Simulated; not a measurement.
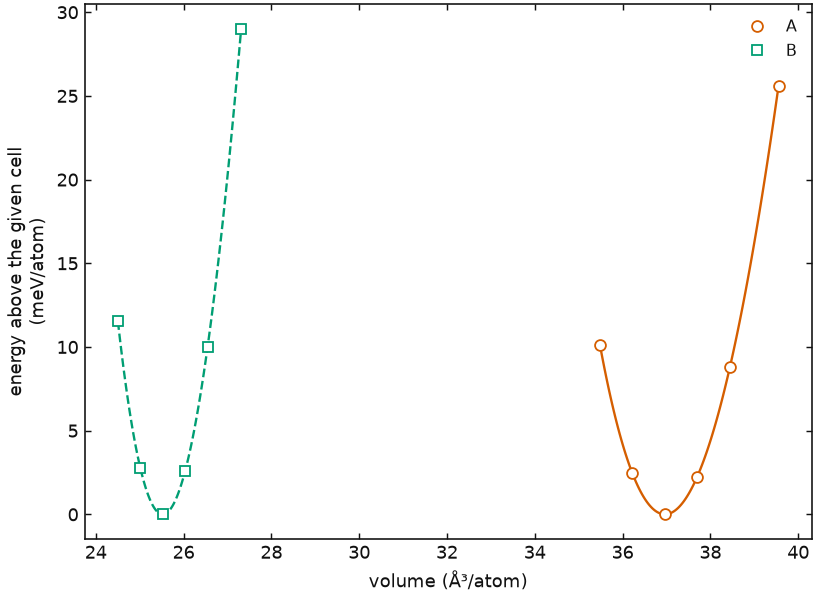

The figure compares two calculations of the energy against volume, each curve from its own zero. The first is for LaS, space group Fm-3m (No. 225) (cell built by us, not taken from a database).

The cell holds 2 atoms.

Calculation: plane-wave density functional theory, PAW datasets, Gaussian smearing 0.05 eV: equation of state, the given cell scaled in volume with shape and atoms relaxed at each volume (as far as symmetry leaves them free); third-order Birch-Murnaghan fit. Level: r2SCAN, no spin polarisation.

- PAW set: soft_2
- wave cutoff: 500 eV
- k mesh: 10×10×10

In the second, S is replaced by Bi on all its sites, which gives LaBi in the same structure.

> Which of A and B is the second calculation, and what did the change do?

A. The equilibrium volume rises from 25.52 to 36.96 Å³/atom (+45 %) and the bulk modulus falls from 84.1 to 50.9 GPa (−39 %).

V0 and the bulk modulus come from third-order Birch–Murnaghan fits.

Time and hardware: 12 of the runs behind this (r2SCAN single point; inputs of 2 atoms) took 1.4 to 22 s of wall time each (median 5.2 s), on 2 threads of Arm Neoverse V1 or Intel Xeon 6975P-C (Granite Rapids). The hosts were shared with other jobs. The program was a development build.
